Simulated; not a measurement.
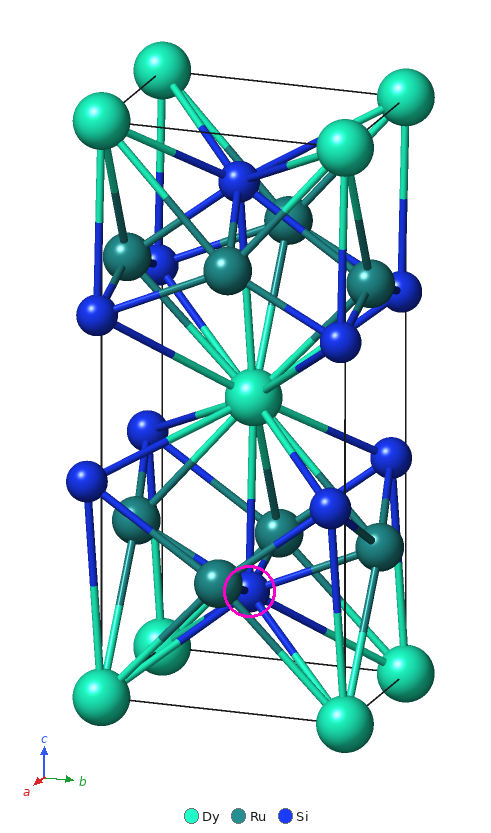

We look at a ball-and-stick model of the crystal slightly off an axis. The box is the drawn cell (a repeat of the simulation cell); atoms on or close to its faces, edges and corners are drawn wherever they repeat.

Lattice: a = 4.079 Å, b = 4.113 Å, c = 9.530 Å, α = 92.80°, β = 90.07°, γ = 87.59°.

**What is the chemical formula?**

DySi$_{2}$Ru$_{2}$. The cell holds 2 Dy, 4 Si, 4 Ru, counting shared atoms by their share.

**What is the environment of the ringed atom?**

It is a silicon atom, bonded to five Dy and four Ru (about 3.1 to 3.4 Å to Dy, 2.1 to 2.4 Å to Ru).

**Identify the parent structure behind the distortion.**

It is a distorted form of a body-centred tetragonal structure, space group I4/mmm (No. 139) within 0.60 Å: ThCr₂Si₂ type.

The geometry is that of a known structure type with the cell strained and the atoms shaken on purpose, without relaxation. It was the input of a calculation with the program.

At this level of theory the cell isn't at rest (compressed, at 21 GPa), so its distances can differ from those at equilibrium, the more so the softer the solid.

Run time: the run behind this (5 atoms in its input) needed 2.3 min of wall time on one thread (processor not recorded). The program was a development build.
